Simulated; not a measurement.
## GaAs: a failed or faulty run and its cure

System: GaAs (P6₃/mmc, 4 atoms in the cell).
Method of the first run: DFT, PBEsol, plane waves, PAW, no spin polarisation.

The structure was built on a prototype by a generator. The run did not end well. The geometry comes from this level: r2SCAN. Text and figures count atoms from 1; the logs count them from 0 in places.

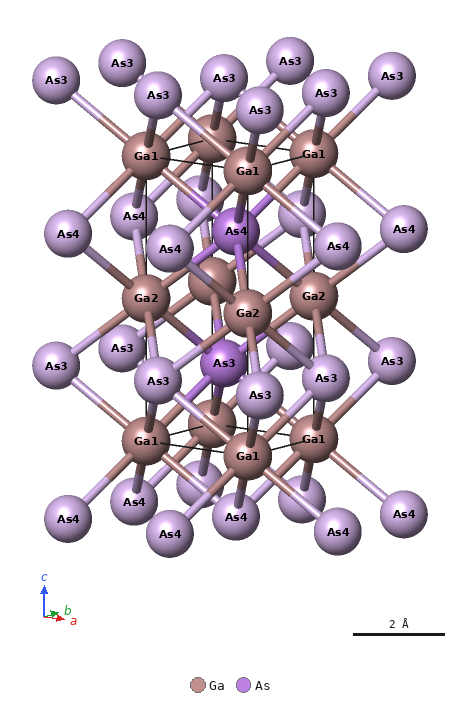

**Figure 1.** The structure as given in the input (ball-and-stick view of the cell of the calculation, seen slightly off an axis; neighbours outside the cell are drawn fainter; atoms are numbered from 1 in the order of the input). Near neighbours in the crystal (not all of them lie inside the picture): Ga has 6 As at 2.67 Å; As has 6 Ga at 2.67 Å.

The input, the first run:
```yaml
crystal:
  lattice:
    - [3.732168021, 0.0, 0.0]
    - [-1.8660840105, 3.2321523174, 0.0]
    - [0.0, 0.0, 6.3327909813]
  atoms:
    - { symbol: Ga, position: [0.0, 0.0, 0.0] }
    - { symbol: Ga, position: [0.0, 0.0, 0.5] }
    - { symbol: As, position: [0.3333333333, 0.6666666667, 0.25] }
    - { symbol: As, position: [0.6666666667, 0.3333333333, 0.75] }
kpoints:
  mp_grid: { grid: [6, 6, 4] }
hamiltonian:
  xc: pbesol
scf:
  occupations: { method: fermi_dirac, width: 0.02 }
  n_extra_bands: 5
  max_iter: 1
output:
  forces: true
  stress: true
  eigenvalues: true
```

Launched with:
```bash
dft run input.yaml --threads 4 --pin off --max-ram 3686MiB --backend cpu --events-out ev --progress --plain --runs-dir out
```

Hardware: 4 threads of an Arm (aarch64) CPU, shared host.

Output, shortened to warnings, some set-up lines, iterations and results (the first run):
```
Error: did not converge after 1 iterations: dr2 = 2.51e-2 (threshold 1.00e-7), under the density mixer `msr1`, which `scf.mixing.algorithm: auto` chose by the deck's other keys (type `scf.mixing.algorithm: msr1` to keep it); raise `scf.max_iter`, which need not help a stalled SCF, or adjust the mixing (`scf.mixing`) or, under a smearing, its width (`scf.occupations.width`, in either direction: …
Basis set: ecut = 420 eV, 1521 PW (Γ), exchange–correlation on 50×50×90 points (8 copies of the dense FFT grid, shifted against one another)
Symmetry: 24 space group operations
k-points: 21 of 144
Initial density: superposition of atomic densities (neutral atoms: chi_scale 0, normalization atom), corrected by the library's trained network
[...]
SCF iter   1: F=—  HF=-17112.558094 eV  |F-HF|=—  |Δ(HF+E_count)|=         —  Δρ=5.39e-3  dr2=2.51e-2  ethr=1.77e-3  ⟨swp⟩=4.2  Hψ=6134  notcnv=0
preconditioner: auto → Kerker (q_TF=auto, 2.591 Å⁻¹)  [metal: Δε(μ)=0.040 eV  Ē_g=13.938 eV  σ=0.020 eV  W_gap=0.41  n_scr=22 (ndim 8)  ℏωp=25.5 eV  f_vac=0.001  D(μ)=0.91/eV (n_scr^D=2)]
[...]
```

**What went wrong, and how is the input to be mended?**

Some settings of this run were drawn to be unusual or wrong. The run did not converge. Its last values aren't those of a finished run.

A run of the same system that converges differs from this input as follows (lines with − go, lines with + come):
```diff
-  max_iter: 1
```

Output, shortened to warnings, some set-up lines, iterations and results (the second run):
```
Basis set: ecut = 420 eV, 1521 PW (Γ), exchange–correlation on 50×50×90 points (8 copies of the dense FFT grid, shifted against one another)
Symmetry: 24 space group operations
k-points: 21 of 144
Initial density: superposition of atomic densities (neutral atoms: chi_scale 0, normalization atom), corrected by the library's trained network
[...]
SCF iter   1: F=—  HF=-17112.559519 eV  |F-HF|=—  |Δ(HF+E_count)|=         —  Δρ=5.11e-3  dr2=2.45e-2  ethr=1.77e-3  ⟨swp⟩=6.1  Hψ=2497  notcnv=0
SCF iter   2: F=—  HF=-17112.552320 eV  |F-HF|=—  |Δ(HF+E_count)|=   7.20e-3  Δρ=3.05e-3  dr2=8.76e-3  ethr=4.37e-5  ⟨swp⟩=3.0  Hψ=1538  notcnv=0  defer=13
SCF iter   3: F=—  HF=-17112.550135 eV  |F-HF|=—  |Δ(HF+E_count)|=   2.18e-3  Δρ=6.97e-4  dr2=5.08e-4  ethr=1.56e-5  ⟨swp⟩=3.0  Hψ=1340  notcnv=0  defer=13
SCF iter   4: F=—  HF=-17112.549908 eV  |F-HF|=—  |Δ(HF+E_count)|=   2.27e-4  Δρ=2.39e-4  dr2=4.10e-5  ethr=9.06e-7  ⟨swp⟩=2.0  Hψ=1345  notcnv=0  defer=13
SCF iter   5: F=—  HF=-17112.549910 eV  |F-HF|=—  |Δ(HF+E_count)|=   2.56e-6  Δρ=1.61e-4  dr2=1.36e-5  ethr=7.32e-8  ⟨swp⟩=2.0  Hψ=1044  notcnv=0  defer=13
SCF iter   6: F=—  HF=-17112.549910 eV  |F-HF|=—  |Δ(HF+E_count)|=   5.42e-7  Δρ=3.48e-5  dr2=1.12e-6  ethr=2.42e-8  ⟨swp⟩=2.0  Hψ=1047  notcnv=0  defer=13
SCF iter   7: F=-17112.549910 eV  HF=-17112.549910 eV  |F-HF|=2.28e-8  |Δ(HF+E_count)|=   4.42e-8  Δρ=9.60e-6  dr2=9.51e-8  ethr=1.79e-10  ⟨swp⟩=5.4  Hψ=3024  notcnv=0
SCF 1 converged in 7 iterations: F = -17112.549910 eV  dr2 = 9.51e-8
SCF converged after 7 iterations
Free energy (F): -17112.549910 eV
Harris-Foulkes:  -17112.549910 eV  (|F-HF|=2.28e-8)
Internal energy: -17112.548515 eV  (E = F + TS)
E sigma→0 (E₀):  -17112.549212 eV
Entropy (-TS):   -0.001395 eV (-0.349 meV/atom)
Fermi energy:    10.336745 eV
--- Per-component energies (eV) ---
  E_band       = -506.027701
  E_kinetic    = 437.359748
  E_local      = -6776.453648  (includes V_loc(G=0)·N_el)
  E_nonlocal   = -486.226449
  E_hartree    = 3475.744820
  E_xc         = -295.125057
  E_vxc        = -275.466968  (∫ρ·V_xc dr)
  E_paw        = -7482.766603  (= ΣΔE_a)
  E_vpaw       = -356.744054  (= ΣTr[D̂ρ^β])
  E_aug_tail   = -0.000239  (compensation charges beyond the density's cutoff)
  E_ewald      = -5988.739900
  E_core_change = 3.658813  (= ΣΔE_core)
  E_smearing   = -0.001395  (= −TS)
  E_closure    = -0.000000  (closes the sum)
  Σ components = -17112.549910   (vs F -17112.549910, Δ=0.00e0)
--- Forces (eV/Å), atoms counted from 1 ---
  atom   1  Ga     0.00000000     0.00000000     0.00000000
  atom   2  Ga     0.00000000     0.00000000     0.00000000
  atom   3  As     0.00000000    -0.00000000     0.00000000
  atom   4  As     0.00000000     0.00000000    -0.00000000
  max |Σ_I F_I| component: 3.47e-18 eV/Å
--- Stress (GPa, compression-positive) ---
       -1.905544      -0.000000      -0.000000
       -0.000000      -1.905544       0.000000
       -0.000000       0.000000       1.409276
  P = ⅓ Tr σ = -0.8006 GPa (-8.006 kbar)
```

The two runs side by side:

| quantity | the first run | the second run |
| --- | --- | --- |
| outcome | not converged | converged |
| free energy per atom (eV) | – | −4278.1375 |
| gap on the mesh (eV) | – | 0.00 |
| pressure (GPa) | – | −0.80 |
| volume per atom (Å³) | – | 19.10 |
| largest force (eV/Å) | – | 0.000 |
| SCF iterations | – | 7 |
| irreducible k-points | – | 21 |
| plane waves at Γ | – | 1521 |
| wall time (shared host) | 0.96 s | 1.9 s |
